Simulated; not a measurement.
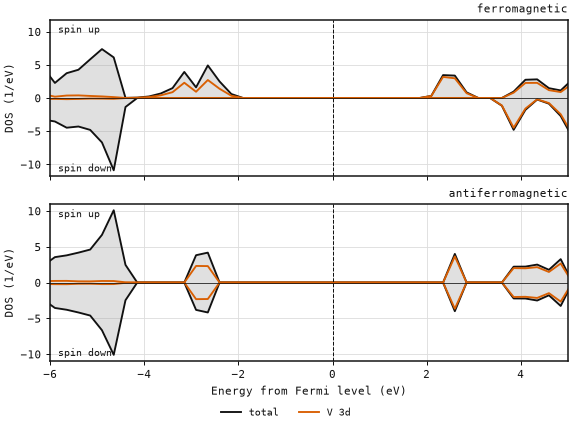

Spin-resolved densities of states of VF$_{3}$, space group R-3c, 8 atoms in the cell, in two magnetic states on the same cell (spin down negative; each from its own Fermi level). Computed with an electronic-structure code: DFT with r2SCAN, PAW plane waves, Ueff = 5.9 eV on V d, spin-polarised, 5×5×5 k mesh, 500 eV cutoff, Fermi-Dirac smearing of 0.1 eV.

> How does the magnetic order change the electronic structure?

Ferromagnetic: net moment 4.0 μB, local moments 4.1 μB in all, gap 4.18 eV; antiferromagnetic: net moment 0.0 μB, local moments 4.0 μB in all, gap 5.07 eV.

> Which of these states is lowest in energy?

The two lowest lie within 2 meV an atom, the ferromagnetic one lower, which is too close to call at this level.

The structure was built from a prototype or by substitution, so it need not be a known phase. The atoms aren't at rest in this cell (largest force 0.9 eV/Å), so the relaxed material can differ.

Time and hardware: of two timed runs behind this (inputs of 8 atoms), the shorter needed 92 s of wall time and the longer 1.8 min, on one thread (processor not recorded). The program was a development build.
